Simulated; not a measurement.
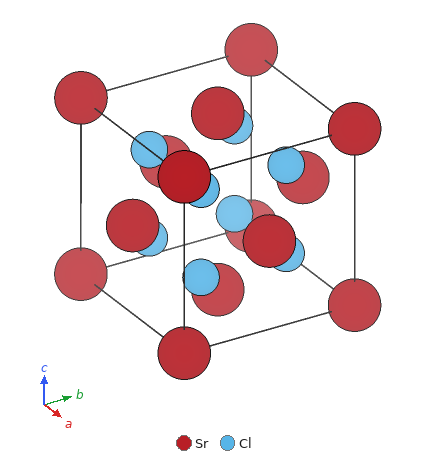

Crystal structure, spheres-only style, seen from a general direction. The lines enclose the drawn cell (a repeat of the simulation cell); boundary atoms appear with their images.

SrCl₂, a = 6.95 Å, b = 6.95 Å, c = 6.95 Å, α = 89.97°, β = 89.97°, γ = 89.97°.

Method: DFT, dielectric-dependent PBE0 (fraction 1/eps_inf of PBE), plane waves, PAW; plane-wave cutoff 420 eV, k-points about 0.39 Å⁻¹ apart, no spin polarisation.

Does it come out as a metal, or with a gap?

Answer. An insulator at this level, with a gap of 8.14 eV, indirect; the smallest direct gap is 8.33 eV.

Give the pressure and its sign.

Answer. The computed pressure is 0.6 GPa (compressed: it would expand).

The model was built from a structure type filled with these elements by a generator (whether the compound takes this form wasn't checked). Earlier steps of the study may have refined or changed the cell and positions. The program was used for an electronic-structure calculation on it.

The run behind this (3 atoms in its input) took 2.1 min (wall time) on 2 threads (processor not recorded). Command: `dft run input.yaml --threads 2 --pin off --max-ram 2211MiB --backend cpu --events-out ev --progress --plain --runs-dir out`. The program was a development build.
